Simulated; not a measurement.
# InGa3N4: a changed input and its effect

System: InGa3N4 (P-43m, 8 atoms in the cell).
Method of the first run: DFT, r2SCAN, plane waves, PAW, no spin polarisation.

The structure was built on a prototype by a generator; it need not be a known phase. The geometry comes from this level: r2SCAN. Text and figures count atoms from 1; the logs count them from 0 in places.

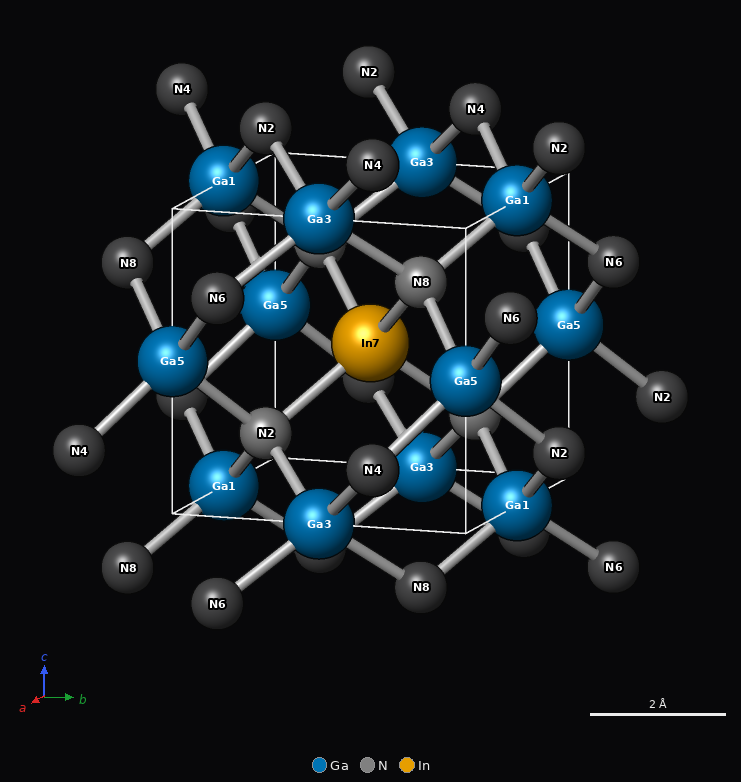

**Figure 1.** The structure as given in the input (ball-and-stick view of the cell of the calculation, seen slightly off an axis; neighbours outside the cell are drawn fainter; atoms are numbered from 1 in the order of the input). An atom can appear more than once, as a periodic image.

Input, the first run:
```yaml
crystal:
  lattice:
    - [4.6230061373, 0.0, 0.0]
    - [0.0, 4.6230061373, 0.0]
    - [0.0, 0.0, 4.6230061373]
  atoms:
    - { symbol: Ga, position: [0.5, 0.0, 0.0] }
    - { symbol: "N", position: [0.7644972765, 0.2355027235, 0.2355027235] }
    - { symbol: Ga, position: [0.0, 0.5, 0.0] }
    - { symbol: "N", position: [0.2355027235, 0.7644972765, 0.2355027235] }
    - { symbol: Ga, position: [0.0, 0.0, 0.5] }
    - { symbol: "N", position: [0.2355027235, 0.2355027235, 0.7644972765] }
    - { symbol: In, position: [0.5, 0.5, 0.5] }
    - { symbol: "N", position: [0.7644972765, 0.7644972765, 0.7644972765] }
kpoints:
  mp_grid: { grid: [6, 6, 6] }
  band_path:
    path: [[0.0, 0.0, 0.0], [0.0, 0.5, 0.0], [0.5, 0.5, 0.0], [0.5, 0.5, 0.5]]
    npoints: 1
hamiltonian:
  xc: r2scan
scf:
  occupations: { method: fixed }
  n_extra_bands: 6
output:
  forces: true
  stress: true
  eigenvalues: true
```

Launched with:
```bash
dft run input.yaml --threads 4 --pin off --max-ram 6451MiB --backend cpu --events-out ev --progress --plain --runs-dir out
```

Hardware: 4 threads of Intel Xeon (Granite Rapids), 32 GiB of memory available, shared host.

Output, shortened to warnings, some set-up lines, iterations and results (the first run):
```
Basis set: ecut = 500 eV, 2517 PW (Γ), exchange–correlation on 144×144×144 points (64 copies of the dense FFT grid, shifted against one another)
Symmetry: 24 space group operations
k-points: 20 of 216 (time reversal used)
Initial density: superposition of atomic densities (neutral atoms: chi_scale 0, normalization atom), corrected by the library's trained network
[...]
SCF iter   1: F=—  HF=-18525.437497 eV  |F-HF|=—  |Δ(HF+E_count)|=         —  Δρ=1.15e-2  dr2=5.48e-2  dr2_τ=3.48e-1  ethr=1.77e-3  ⟨swp⟩=5.0  Hψ=2826  notcnv=0  defer=65
SCF iter   2: F=—  HF=-18525.553847 eV  |F-HF|=—  |Δ(HF+E_count)|=   1.16e-1  Δρ=5.54e-3  dr2=1.95e-2  dr2_τ=5.78e-4  ethr=7.61e-5  ⟨swp⟩=3.0  Hψ=1820  notcnv=0  defer=73
SCF iter   3: F=—  HF=-18525.552697 eV  |F-HF|=—  |Δ(HF+E_count)|=   1.15e-3  Δρ=3.25e-3  dr2=4.69e-3  dr2_τ=2.05e-4  ethr=2.71e-5  ⟨swp⟩=3.0  Hψ=1518  notcnv=0  defer=73
SCF iter   4: F=—  HF=-18525.552746 eV  |F-HF|=—  |Δ(HF+E_count)|=   4.92e-5  Δρ=3.18e-4  dr2=6.55e-5  dr2_τ=1.40e-5  ethr=6.52e-6  ⟨swp⟩=3.3  Hψ=1576  notcnv=0  defer=73
SCF iter   5: F=—  HF=-18525.552789 eV  |F-HF|=—  |Δ(HF+E_count)|=   4.36e-5  Δρ=1.11e-4  dr2=9.09e-6  dr2_τ=5.14e-7  ethr=9.10e-8  ⟨swp⟩=2.2  Hψ=1537  notcnv=0  defer=68
SCF iter   6: F=—  HF=-18525.552796 eV  |F-HF|=—  |Δ(HF+E_count)|=   6.58e-6  Δρ=1.64e-5  dr2=2.87e-7  dr2_τ=9.19e-9  ethr=1.26e-8  ⟨swp⟩=2.0  Hψ=1113  notcnv=0  defer=70
SCF iter   7: F=-18525.552796 eV  HF=-18525.552796 eV  |F-HF|=3.32e-9  |Δ(HF+E_count)|=   1.45e-7  Δρ=5.05e-6  dr2=2.73e-8  dr2_τ=7.54e-10  ethr=1.39e-10  ⟨swp⟩=12.6  Hψ=4199 …
SCF 1 converged in 7 iterations: F = -18525.552796 eV  dr2 = 2.73e-8
NSCF: frozen V_eff on 4 k-points
SCF converged after 7 iterations
Free energy (F): -18525.552796 eV
Harris-Foulkes:  -18525.552796 eV  (|F-HF|=3.32e-9)
Internal energy: -18525.552796 eV  (E = F + TS)
E sigma→0 (E₀):  -18525.552796 eV
Fermi energy:    9.469545 eV
--- Per-component energies (eV) ---
  E_band       = -54.674135
  E_kinetic    = 1114.641440
  E_local      = -7159.722830  (includes V_loc(G=0)·N_el)
  E_nonlocal   = 1844.784422
  E_hartree    = 3212.611117
  E_xc         = -624.331092
  E_vxc        = -619.872622  (∫ρ·V_xc dr)
  E_paw        = -10728.926928  (= ΣΔE_a)
  E_vpaw       = -1695.286206  (= ΣTr[D̂ρ^β])
  E_aug_tail   = -0.000035  (compensation charges beyond the density's cutoff)
  E_vtau       = 35.557819  (kinetic-family band-sum trace: ∫τ·v_τ [+ j·A + Jᵃ·Aᵃ] dr)
  E_ewald      = -6183.496967
  E_core_change = -1.111922  (= ΣΔE_core)
  E_smearing   = -0.000000  (= −TS)
  E_closure    = 0.000000  (closes the sum)
  Σ components = -18525.552796   (vs F -18525.552796, Δ=0.00e0)
--- Forces (eV/Å), atoms counted from 1 ---
  atom   1  Ga    -0.00000000     0.00000000     0.00000000
  atom   2  N     -0.00007884     0.00007884     0.00007884
  atom   3  Ga    -0.00000000     0.00000000    -0.00000000
  atom   4  N      0.00007884    -0.00007884     0.00007884
  atom   5  Ga    -0.00000000     0.00000000     0.00000000
  atom   6  N      0.00007884     0.00007884    -0.00007884
  atom   7  In    -0.00000000     0.00000000    -0.00000000
  atom   8  N     -0.00007884    -0.00007884    -0.00007884
  max |Σ_I F_I| component: 6.01e-17 eV/Å
--- Stress (GPa, compression-positive) ---
       -0.008994       0.000000       0.000000
       -0.000000      -0.008994      -0.000000
        0.000000       0.000000      -0.008994
  P = ⅓ Tr σ = -0.0090 GPa (-0.090 kbar)
```

The input of the second run differs as follows (lines with − go, lines with + come):
```diff
-    path: [[0.0, 0.0, 0.0], [0.0, 0.5, 0.0], [0.5, 0.5, 0.0], [0.5, 0.5, 0.5]]
-    npoints: 1
+    path:
+      - [[0.0, 0.0, 0.0], [-3.196912198607e-50, 0.5, -1.471975651344e-33], [0.5, 0.5, -9.442862668998e-34], [0.0, 0.0, 0.0], [0.5, 0.5, 0.5], [-3.196912198607e-50, 0.5, -1.471975651344e-33]]
+      - [[0.5, 0.5, 0.5], [0.5, 0.5, -9.442862668998e-34]]
+    npoints: 10
-  xc: r2scan
+  xc: pbe
-  occupations: { method: fixed }
+  occupations: { method: fermi_dirac, width: 0.02 }
```

Predict how the results change.

The total energies belong to different methods, so their difference says nothing on which is more stable or more accurate. The gap on the mesh goes from 1.37 to 1.01 eV. The pressure goes from −0.01 to 5.47 GPa. The functional changes from r2SCAN to PBE. The SCF takes 6 iterations against 7. The default cutoff goes from 500 to 420 eV with the change. The plane waves at Γ go from 2517 to 1935.

Output, shortened to warnings, some set-up lines, iterations and results (the second run):
```
Basis set: ecut = 420 eV, 1935 PW (Γ), exchange–correlation on 64×64×64 points (8 copies of the dense FFT grid, shifted against one another)
Symmetry: 24 space group operations
k-points: 20 of 216 (time reversal used)
Initial density: superposition of atomic densities (neutral atoms: chi_scale 0, normalization atom), corrected by the library's trained network
[...]
SCF iter   1: F=—  HF=-18484.936289 eV  |F-HF|=—  |Δ(HF+E_count)|=         —  Δρ=1.50e-3  dr2=1.64e-3  ethr=1.77e-3  ⟨swp⟩=8.0  Hψ=3281  notcnv=0
SCF iter   2: F=—  HF=-18484.936706 eV  |F-HF|=—  |Δ(HF+E_count)|=   4.17e-4  Δρ=7.12e-4  dr2=2.57e-4  ethr=2.28e-6  ⟨swp⟩=2.1  Hψ=1771  notcnv=0  defer=28
SCF iter   3: F=—  HF=-18484.936909 eV  |F-HF|=—  |Δ(HF+E_count)|=   2.03e-4  Δρ=2.56e-4  dr2=4.39e-5  ethr=3.57e-7  ⟨swp⟩=2.0  Hψ=1392  notcnv=0  defer=28
SCF iter   4: F=—  HF=-18484.936883 eV  |F-HF|=—  |Δ(HF+E_count)|=   2.66e-5  Δρ=7.99e-5  dr2=6.51e-6  ethr=6.10e-8  ⟨swp⟩=2.0  Hψ=1512  notcnv=0  defer=28
SCF iter   5: F=—  HF=-18484.936887 eV  |F-HF|=—  |Δ(HF+E_count)|=   4.74e-6  Δρ=4.29e-5  dr2=1.36e-6  ethr=9.04e-9  ⟨swp⟩=2.0  Hψ=1477  notcnv=0  defer=28
SCF iter   6: F=-18484.936889 eV  HF=-18484.936888 eV  |F-HF|=4.39e-8  |Δ(HF+E_count)|=   1.15e-6  Δρ=7.31e-6  dr2=5.97e-8  ethr=1.39e-10  ⟨swp⟩=7.2  Hψ=3828  notcnv=0
SCF 1 converged in 6 iterations: F = -18484.936889 eV  dr2 = 5.97e-8
NSCF: frozen V_eff on 62 k-points
SCF converged after 6 iterations
Free energy (F): -18484.936889 eV
Harris-Foulkes:  -18484.936888 eV  (|F-HF|=4.39e-8)
Internal energy: -18484.936889 eV  (E = F + TS)
E sigma→0 (E₀):  -18484.936889 eV
Fermi energy:    10.241228 eV
--- Per-component energies (eV) ---
  E_band       = -11.726590
  E_kinetic    = 1115.313335
  E_local      = -7147.031864  (includes V_loc(G=0)·N_el)
  E_nonlocal   = 1838.389443
  E_hartree    = 3199.197256
  E_xc         = -660.820610
  E_vxc        = -577.084656  (∫ρ·V_xc dr)
  E_paw        = -10646.487564  (= ΣΔE_a)
  E_vpaw       = -1639.709539  (= ΣTr[D̂ρ^β])
  E_aug_tail   = 0.000082  (compensation charges beyond the density's cutoff)
  E_ewald      = -6183.496967
  E_smearing   = -0.000000  (= −TS)
  E_closure    = 0.000000  (closes the sum)
  Σ components = -18484.936889   (vs F -18484.936889, Δ=0.00e0)
--- Forces (eV/Å), atoms counted from 1 ---
  atom   1  Ga    -0.00000000    -0.00000000     0.00000000
  atom   2  N     -0.00726704     0.00726704     0.00726704
  atom   3  Ga    -0.00000000    -0.00000000     0.00000000
  atom   4  N      0.00726704    -0.00726704     0.00726704
  atom   5  Ga    -0.00000000     0.00000000     0.00000000
  atom   6  N      0.00726704     0.00726704    -0.00726704
  atom   7  In    -0.00000000     0.00000000    -0.00000000
  atom   8  N     -0.00726704    -0.00726704    -0.00726704
  max |Σ_I F_I| component: 1.22e-16 eV/Å
--- Stress (GPa, compression-positive) ---
        5.472390      -0.000000       0.000000
       -0.000000       5.472390      -0.000000
        0.000000      -0.000000       5.472390
  P = ⅓ Tr σ = 5.4724 GPa (54.724 kbar)
```

The two runs side by side:

```tsv
quantity	the first run	the second run
outcome	converged	converged
free energy per atom (eV)	−2315.6941	−2310.6171
gap on the mesh (eV)	1.37	1.01
pressure (GPa)	−0.01	5.47
largest force (eV/Å)	0.000	0.013
SCF iterations	7	6
irreducible k-points	20	20
plane waves at Γ	2517	1935
wall time (shared host)	3.3 s	2.6 s
```

For the second run: The cell is under a pressure of 5.5 GPa at this level, so it is not at its volume of zero pressure.
